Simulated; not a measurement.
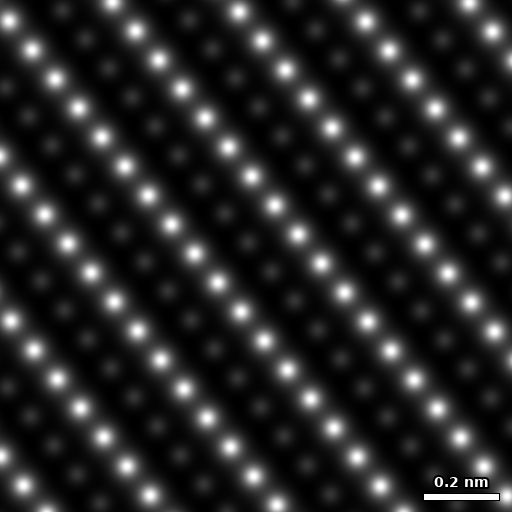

Map of the projected electrostatic potential of MoN (R3m, No. 160) along [310]. Computed as the sum of neutral-atom potentials (tabulated electron scattering factors, B = 0.3 Å²) projected along the beam and smoothed by 0.25 Å; brighter is more positive. Model: the end point of a relaxation (final pressure about 20 GPa) with the program, DFT, PAW plane waves, pbe+U; the starting structure was generated, so it need not be a known form of this composition.

### What can be read from this image?

The projected structure repeats with a cell of 1.02 × 2.56 Å, 98°. The brightest columns hold 1 Mo per repeat; in falling brightness follow 1 N (about 20 %). Brightness is counted from the darkest point of the image. The shortest distance between visible columns is 1.02 Å in projection. Along the beam the structure repeats every 8.22 Å (by the cell; the image doesn't show it).

| column | atoms along the beam per repeat | peak brightness |
| --- | --- | --- |
| Mo | 1 Mo | 100 % |
| N | 1 N | 20 % |

### What mean inner potential do neutral atoms give for this crystal?

About 28 V (the sum of the forward scattering factors over the cell volume; bonding usually lowers the true value).

Cost: the run behind this (4 atoms in its input) needed 8 min on 2 threads (processor not recorded). Command: `dft run input.yaml --threads 2 --pin off --max-ram 4096MiB --backend cpu --events-out ev --progress --plain --runs-dir out`. The program was a development build.
